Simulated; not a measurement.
## Cu: a changed input and its effect

System: Cu (P6/mmm, 3 atoms in the cell).
Method of the first run: DFT, revPBE, plane waves (420 eV) with PAW, scalar-relativistic, no spin polarisation.

Text and figures count atoms from 1; the logs count them from 0 in places.

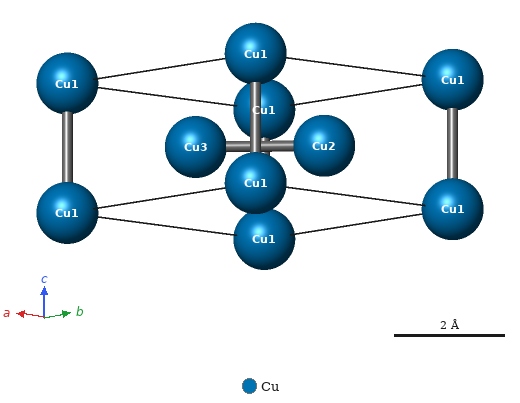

**Figure 1.** The structure (ball-and-stick view of the cell of the calculation, seen at an oblique angle; atoms are numbered from 1 in the order of the input).

Input file, the first run:
```yaml
crystal:
  lattice:
    - [4.0476895401, 0.0, 0.0]
    - [-2.0238447701, 3.5054019684, 0.0]
    - [0.0, 0.0, 2.4316103513]
  atoms:
    - { symbol: Cu, position: [0.0, 1.0, 1.0] }
    - { symbol: Cu, position: [0.3333333333, 0.6666666667, 0.5] }
    - { symbol: Cu, position: [0.6666666667, 0.3333333333, 0.5] }
hamiltonian:
  xc: revpbe
  pseudopotentials:
    kind: paw
    paw:
      Cu: "pseudopotentials/Cu.paw"
basis:
  ecutwfc: 420
  fft_grid_basis: typed
kpoints:
  mp_grid: { grid: [12, 12, 16], shift: [0, 0, 0] }
magnetization:
  spin_polarized: false
scf:
  occupations: { method: fermi_dirac, width: 0.1 }
output:
  stress: true
```

Hardware: 2 threads of an Arm (aarch64) CPU, shared host.

Output, shortened to warnings, some set-up lines, iterations and results (the first run):
```
Basis set: ecut = 420 eV, 669 PW (Γ)
Symmetry: 24 space group operations
k-points: 171 of 2304
Initial density: superposition of atomic densities (neutral atoms: chi_scale 0, normalization atom), corrected by the library's trained network
[...]
SCF iter   1: F=—  HF=-19886.306056 eV  |F-HF|=—  |Δ(HF+E_count)|=         —  Δρ=7.76e-3  dr2=1.08e-2  ethr=1.77e-3  ⟨swp⟩=5.1  Hψ=18312  notcnv=0
SCF iter   2: F=—  HF=-19886.304381 eV  |F-HF|=—  |Δ(HF+E_count)|=   1.68e-3  Δρ=2.15e-3  dr2=9.35e-4  ethr=1.90e-5  ⟨swp⟩=2.1  Hψ=9472  notcnv=0
SCF iter   3: F=—  HF=-19886.304324 eV  |F-HF|=—  |Δ(HF+E_count)|=   5.71e-5  Δρ=6.02e-4  dr2=6.29e-5  ethr=1.64e-6  ⟨swp⟩=1.2  Hψ=5753  notcnv=0
SCF iter   4: F=—  HF=-19886.304329 eV  |F-HF|=—  |Δ(HF+E_count)|=   5.64e-6  Δρ=5.94e-5  dr2=4.36e-7  ethr=1.10e-7  ⟨swp⟩=2.1  Hψ=7998  notcnv=0
SCF iter   5: F=—  HF=-19886.304330 eV  |F-HF|=—  |Δ(HF+E_count)|=   5.48e-7  Δρ=3.63e-5  dr2=1.90e-7  ethr=7.65e-10  ⟨swp⟩=2.1  Hψ=10482  notcnv=0
SCF iter   6: F=-19886.304330 eV  HF=-19886.304330 eV  |F-HF|=7.37e-9  |Δ(HF+E_count)|=   8.09e-8  Δρ=7.66e-6  dr2=1.09e-8  ethr=1.75e-10  ⟨swp⟩=4.3  Hψ=21456  notcnv=0
SCF 1 converged in 6 iterations: F = -19886.304330 eV  dr2 = 1.09e-8
SCF converged after 6 iterations
Free energy (F): -19886.304330 eV
Harris-Foulkes:  -19886.304330 eV  (|F-HF|=7.37e-9)
Internal energy: -19886.273140 eV  (E = F + TS)
E sigma→0 (E₀):  -19886.288735 eV
Entropy (-TS):   -0.031190 eV (-10.397 meV/atom)
Fermi energy:    17.473202 eV
--- Per-component energies (eV) ---
  E_band       = -1044.757857
  E_kinetic    = 900.989568
  E_local      = -12036.213047  (includes V_loc(G=0)·N_el)
  E_nonlocal   = 1168.609212
  E_hartree    = 5311.463106
  E_xc         = -269.621079
  E_vxc        = -347.676027  (∫ρ·V_xc dr)
  E_paw        = -4999.471781  (= ΣΔE_a)
  E_vpaw       = -1353.398379  (= ΣTr[D̂ρ^β])
  E_aug_tail   = 0.000927  (compensation charges beyond the density's cutoff)
  E_ewald      = -9961.940186
  E_core_change = -0.089859  (= ΣΔE_core)
  E_smearing   = -0.031190  (= −TS)
  E_closure    = -0.000000  (closes the sum)
  Σ components = -19886.304330   (vs F -19886.304330, Δ=0.00e0)
--- Stress (GPa, compression-positive) ---
       12.819909       0.000000       0.000000
        0.000000      12.819909       0.000000
        0.000000       0.000000      12.161125
  P = ⅓ Tr σ = 12.6003 GPa (126.003 kbar)
```

For the second run the input was changed thus:
```diff
-    - [4.0476895401, 0.0, 0.0]
-    - [-2.0238447701, 3.5054019684, 0.0]
-    - [0.0, 0.0, 2.4316103513]
+    - [4.1055214898, 0.0, 0.0]
+    - [-2.0527607449, 3.555485906, 0.0]
+    - [0.0, 0.0, 2.4663523359]
```

Predict how the results change.

With the same functional and potentials, the second run lies 27.9 meV per atom lower. The pressure goes from 12.60 to 5.53 GPa. The volume per atom goes from 11.50 to 12.00 Å³. The cell is scaled evenly with the atoms at fixed fractional positions, so −ΔP/Δ ln V estimates the bulk modulus midway between the two volumes: about 170 GPa. The number of SCF iterations is the same. The plane waves at Γ go from 669 to 681.

Output, shortened to warnings, some set-up lines, iterations and results (the second run):
```
Basis set: ecut = 420 eV, 681 PW (Γ)
Symmetry: 24 space group operations
k-points: 171 of 2304
Initial density: superposition of atomic densities (neutral atoms: chi_scale 0, normalization atom), corrected by the library's trained network
[...]
SCF iter   1: F=—  HF=-19886.389617 eV  |F-HF|=—  |Δ(HF+E_count)|=         —  Δρ=7.65e-3  dr2=1.11e-2  ethr=1.77e-3  ⟨swp⟩=5.0  Hψ=18227  notcnv=0
SCF iter   2: F=—  HF=-19886.387973 eV  |F-HF|=—  |Δ(HF+E_count)|=   1.64e-3  Δρ=2.16e-3  dr2=1.06e-3  ethr=1.95e-5  ⟨swp⟩=2.4  Hψ=10178  notcnv=0
SCF iter   3: F=—  HF=-19886.387903 eV  |F-HF|=—  |Δ(HF+E_count)|=   6.97e-5  Δρ=6.13e-4  dr2=7.35e-5  ethr=1.86e-6  ⟨swp⟩=1.1  Hψ=5649  notcnv=0
SCF iter   4: F=—  HF=-19886.387906 eV  |F-HF|=—  |Δ(HF+E_count)|=   2.99e-6  Δρ=6.31e-5  dr2=5.63e-7  ethr=1.29e-7  ⟨swp⟩=2.3  Hψ=8230  notcnv=0
SCF iter   5: F=—  HF=-19886.387907 eV  |F-HF|=—  |Δ(HF+E_count)|=   4.89e-7  Δρ=3.76e-5  dr2=2.12e-7  ethr=9.88e-10  ⟨swp⟩=2.1  Hψ=10433  notcnv=0
SCF iter   6: F=-19886.387907 eV  HF=-19886.387907 eV  |F-HF|=5.58e-9  |Δ(HF+E_count)|=   1.05e-7  Δρ=7.04e-6  dr2=1.17e-8  ethr=1.75e-10  ⟨swp⟩=4.3  Hψ=21500  notcnv=0
SCF 1 converged in 6 iterations: F = -19886.387907 eV  dr2 = 1.17e-8
SCF converged after 6 iterations
Free energy (F): -19886.387907 eV
Harris-Foulkes:  -19886.387907 eV  (|F-HF|=5.58e-9)
Internal energy: -19886.356252 eV  (E = F + TS)
E sigma→0 (E₀):  -19886.372080 eV
Entropy (-TS):   -0.031655 eV (-10.552 meV/atom)
Fermi energy:    16.549334 eV
--- Per-component energies (eV) ---
  E_band       = -1090.550523
  E_kinetic    = 899.307002
  E_local      = -12271.575512  (includes V_loc(G=0)·N_el)
  E_nonlocal   = 1170.120813
  E_hartree    = 5407.159924
  E_xc         = -268.480104
  E_vxc        = -346.096190  (∫ρ·V_xc dr)
  E_paw        = -5001.186981  (= ΣΔE_a)
  E_vpaw       = -1356.632048  (= ΣTr[D̂ρ^β])
  E_aug_tail   = 0.000943  (compensation charges beyond the density's cutoff)
  E_ewald      = -9821.612477
  E_core_change = -0.089859  (= ΣΔE_core)
  E_smearing   = -0.031655  (= −TS)
  E_closure    = 0.000000  (closes the sum)
  Σ components = -19886.387907   (vs F -19886.387907, Δ=0.00e0)
--- Stress (GPa, compression-positive) ---
        5.707124      -0.000000      -0.000000
        0.000000       5.707124      -0.000000
       -0.000000      -0.000000       5.189622
  P = ⅓ Tr σ = 5.5346 GPa (55.346 kbar)
```

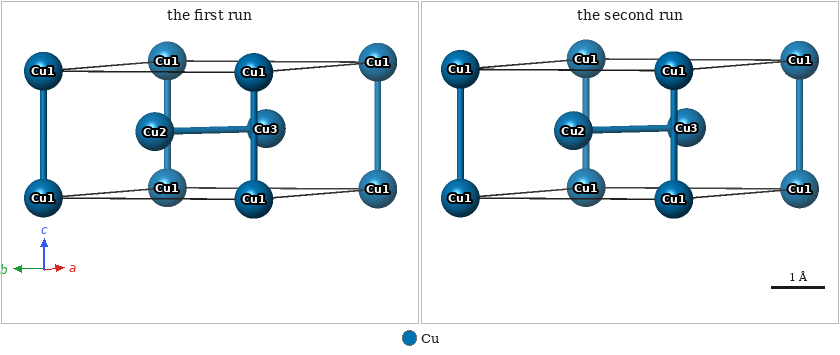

**Figure 2.** The two input geometries at one scale (ball-and-stick view of the cell of the calculation, seen at an oblique angle). No atom moves by more than 0.005 Å relative to the cell. The volume changes by +4.3 %, with a = b 4.048 → 4.106 Å (+1.4 %), c 2.432 → 2.466 Å (+1.4 %). Among the contacts that change: Cu1–Cu1 2.432 → 2.466 Å, Cu2–Cu3 2.337 → 2.370 Å.

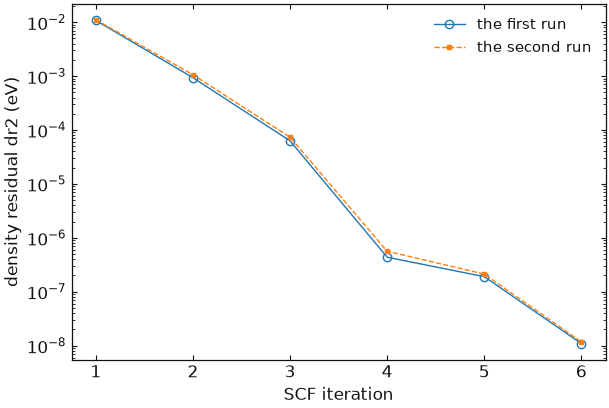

**Figure 3.** Convergence of the two runs: density residual dr2 against the SCF iteration. The first run takes 6 iterations in all, and the second run takes 6.

The two runs side by side:

| quantity | the first run | the second run |
| --- | --- | --- |
| outcome | converged | converged |
| free energy per atom (eV) | −6628.7681 | −6628.7960 |
| energy per atom, smearing taken to zero (eV) | −6628.7629 | −6628.7907 |
| pressure (GPa) | 12.60 | 5.53 |
| volume per atom (Å³) | 11.50 | 12.00 |
| SCF iterations | 6 | 6 |
| irreducible k-points | 171 | 171 |
| plane waves at Γ | 669 | 681 |
| wall time (shared host) | 5.5 s | 5.8 s |

For the first run: The cell is under a pressure of 12.6 GPa at this level, so it is not at its volume of zero pressure. For the second run: The cell is under a pressure of 5.5 GPa at this level, so it is not at its volume of zero pressure.
